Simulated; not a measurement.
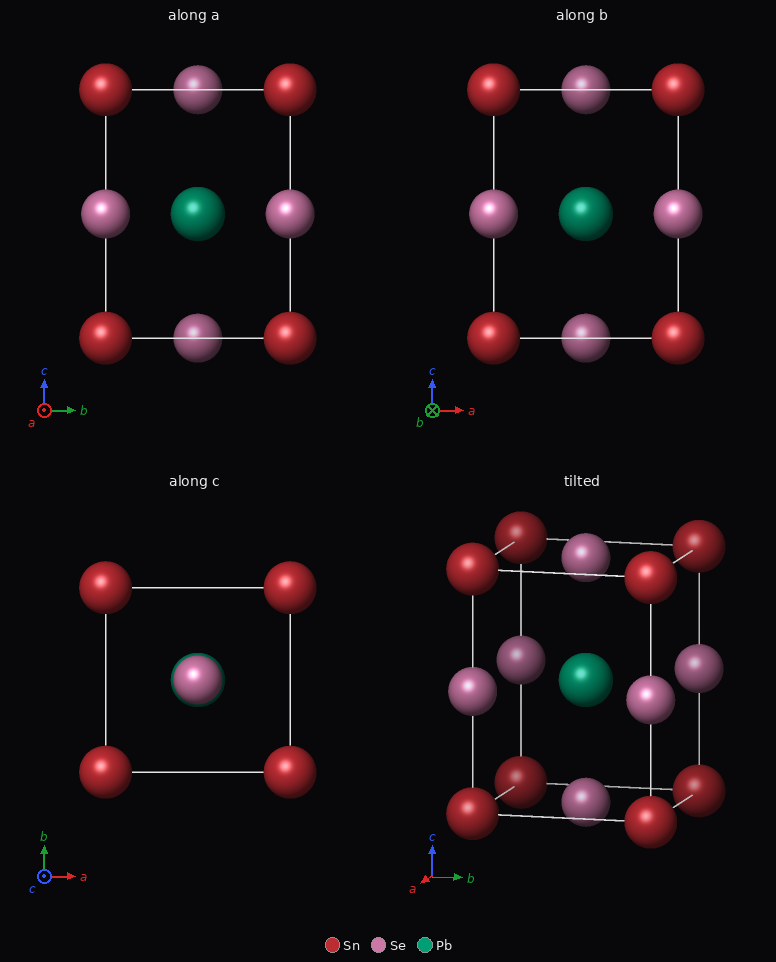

The image is a spheres-only drawing of a crystal, viewed along the a axis, along the b axis, along the c axis and slightly off an axis. One conventional unit cell is framed, with atoms on its boundary repeated.

Lattice parameters: a = 4.5410 Å, b = 4.5410 Å, c = 6.1147 Å, α = 90.000°, β = 90.000°, γ = 90.000°.

Give the structure in the form of a CIF in P1 with every atom of the cell.

Answer.
```cif
data_structure
_symmetry_space_group_name_H-M 'P 1'
_symmetry_Int_Tables_number 1
_cell_length_a 4.5410
_cell_length_b 4.5410
_cell_length_c 6.1147
_cell_angle_alpha 90.000
_cell_angle_beta 90.000
_cell_angle_gamma 90.000
_cell_volume 126.09
loop_
_atom_site_label
_atom_site_type_symbol
_atom_site_fract_x
_atom_site_fract_y
_atom_site_fract_z
_atom_site_occupancy
Sn1 Sn 0.0000 0.0000 0.0000 1
Se1 Se 0.0000 0.0000 0.5000 1
Pb1 Pb 0.5000 0.5000 0.5000 1
Se2 Se 0.5000 0.5000 0.0000 1
```

The structure comes from a structure type filled with these elements by a generator (whether the compound takes this form wasn't checked). The cell was then strained or its atoms displaced on purpose. It was run through an electronic-structure code as a DFT input.

Time and hardware: the HSE06 single point behind this (4 atoms in its input) took 1.7 min of wall time on 4 threads (processor not recorded). Command: `dft run input.yaml --threads 4 --pin off --max-ram 3686MiB --backend cpu --events-out ev --progress --plain --runs-dir out`. The program was a development build.
